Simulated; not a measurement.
System: ZrSe₂.

Calculation: relaxed lattice of one prototype by several density functionals, zero stress, symmetry kept, spin-unpolarised plane waves.

- prototype: 1T (CdI2) bulk
- atoms in cell: 3
- periodic directions: 3

Describe the result: the volume per atom by functional. The cases: r2SCAN+rVV10; PBE-D4; PBE-D3(BJ).

PBE-D3(BJ) gives 24.348 Å³, PBE-D4 24.922 Å³ and r2SCAN+rVV10 25.600 Å³. The lattice constant a, in Å, is 3.788 for r2SCAN+rVV10, 3.753 for PBE-D4 and 3.745 for PBE-D3(BJ). The lattice constant c, in Å, is 6.180 for r2SCAN+rVV10, 6.130 for PBE-D4 and 6.012 for PBE-D3(BJ).

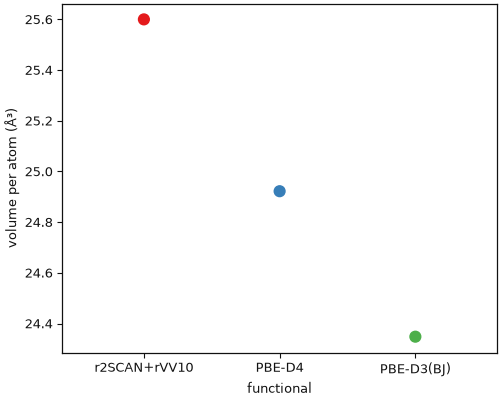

Time and hardware: 3 timed runs behind this (inputs of 3 atoms) needed 7.8 to 38 s of wall time each, on 4 threads of Arm Neoverse V1. The hosts were shared with other jobs. The program was a development build.
